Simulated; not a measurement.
System: Ru.

Calculation: a formula put on the sites of a structure type, uncorrected energy per atom over the elements' standard states (H N O F Cl as gases), plane-wave PAW DFT, cell and atoms relaxed at 0 K and 0 GPa, spin start parallel or as listed, metals to 4 meV/atom. Level: r2SCAN, no spin polarisation.

wave cutoff 500 eV.

The names give the starting types; a cell can relax into another structure.

Describe the result: the energy above the element's standard state of each starting structure type. The cases: graphite type; simple hexagonal; iodine type.

The lowest is iodine type, at 0.128 eV/atom; the next, simple hexagonal, is 0.758 eV/atom higher.

```json
{"starting structure type": "graphite type", "energy above the element's standard state (eV/atom)": "1.370", "volume per atom (Å³)": "17.35", "final space group number": "194"}
{"starting structure type": "simple hexagonal", "energy above the element's standard state (eV/atom)": "0.886", "volume per atom (Å³)": "14.74", "final space group number": "191"}
{"starting structure type": "iodine type", "energy above the element's standard state (eV/atom)": "0.128", "volume per atom (Å³)": "13.55", "final space group number": "225"}
```

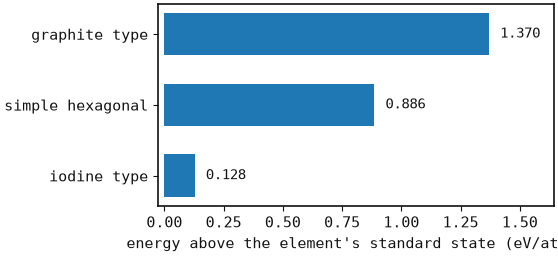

Timing: 3 timed runs behind this (r2SCAN cell relaxation) took 16 s to 1.9 min of wall time each, on one thread (processor not recorded). The program was a development build.
